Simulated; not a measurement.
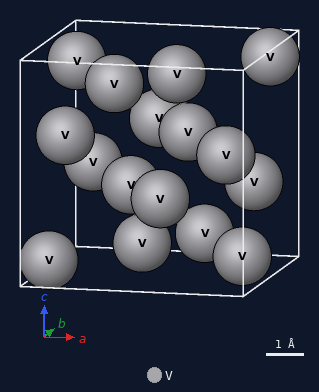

Starting structure of solid V (built on the Si_206 type) (coarse preliminary run). Style: spheres-only. Shown: the conventional cell (2 times the calculation's cell), slightly off an axis. Lengths and directions refer to the drawn axes.

Case: Si type (Ia-3, No. 206).

Computed with an electronic-structure code, DFT PBE, scalar-relativistic, plane waves, PAW.

The input:
```yaml
crystal:
  lattice:
    - [-3.1298004988, 3.1298004988, 3.1298004988]
    - [3.1298004988, -3.1298004988, 3.1298004988]
    - [3.1298004988, 3.1298004988, -3.1298004988]
  atoms:
    - { symbol: V, position: [0.206, 0.206, 0.206] }
    - { symbol: V, position: [0.5, 0.0, 0.294] }
    - { symbol: V, position: [0.294, 0.5, 0.0] }
    - { symbol: V, position: [0.0, 0.294, 0.5] }
    - { symbol: V, position: [0.794, 0.794, 0.794] }
    - { symbol: V, position: [0.5, 0.0, 0.706] }
    - { symbol: V, position: [0.706, 0.5, 0.0] }
    - { symbol: V, position: [0.0, 0.706, 0.5] }
basis:
  ecutwfc: 420
kpoints:
  mp_grid: { grid: [4, 4, 4] }
hamiltonian:
  xc: pbe
scf:
  occupations: { method: gaussian, width: 0.1 }
  lower_state_search: "off"
output:
  forces: true
  stress: true
  eigenvalues: true
relax:
  adjacent_minimum: "off"
  f_tol: 0.04
  max_steps: 70
  cell: { stress_tol: 0.4 }
```

**Predict the outcome.**

The energy falls by 311 meV per atom in 4 accepted moves (5 points after the start). The largest force component goes from 1.5 to 0.00034 eV/Å. Pressure: 6.98 GPa at the start and −0.01 GPa at the end. The SCF was repeated once at an unchanged geometry on a basis and grid sized afresh for the cell, which shifted the energy by less than 0.05 meV per atom at most. The largest moves relative to the cell, 0.24 Å, are those of 8 atoms (V1, V2, V3, V4 and others). V7 goes along [−1 1 1]. Cell: a = b = c 6.260 → 6.282 Å (+0.4 %). Volume +1.1 %. Some distances before and after: V1–V5 2.233 → 2.720 Å, V1–V5 (another image) 3.188 → 2.720 Å, V1–V2 2.247 → 2.221 Å. The space group (tolerance 0.01 Å) goes from Ia-3 (No. 206) to Ia-3d (No. 230). The run took of the order of 50 core-seconds on a shared host.

History of the run:

```
step  E − E(0), meV/atom  largest force component, eV/Å  pressure, GPa  volume, Å³/atom                      note
   0                0.00                         1.4513           6.98           15.329                          
   1             -142.31                         1.0969           3.18           15.528                          
   2             -300.59                         0.1167           4.80           14.896                          
   3             -310.66                         0.0004           0.46           15.431                          
   4             -310.72                         0.0003          -0.01           15.494                          
   5             -310.77                         0.0003          -0.01           15.494  same geometry, new basis
```

The structure at the end:

```
V
1.0
    -3.14099    3.14099    3.14099
     3.14099   -3.14099    3.14099
     3.14099    3.14099   -3.14099
V
8
Cartesian
  0.7852 0.7852 0.7852
  -0.7852 2.3558 0.7852
  3.9262 2.3558 -0.7852
  -0.7852 3.9262 2.3558
  2.3558 2.3558 2.3558
  0.7852 3.9262 -0.7852
  2.3558 3.9262 0.7852
  0.7852 2.3558 3.9262
```

After the run, drawn alike:

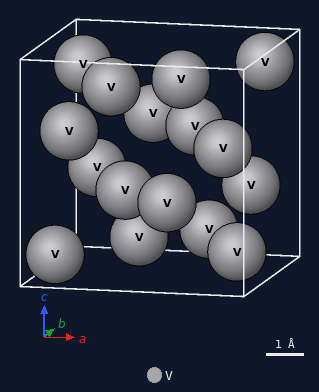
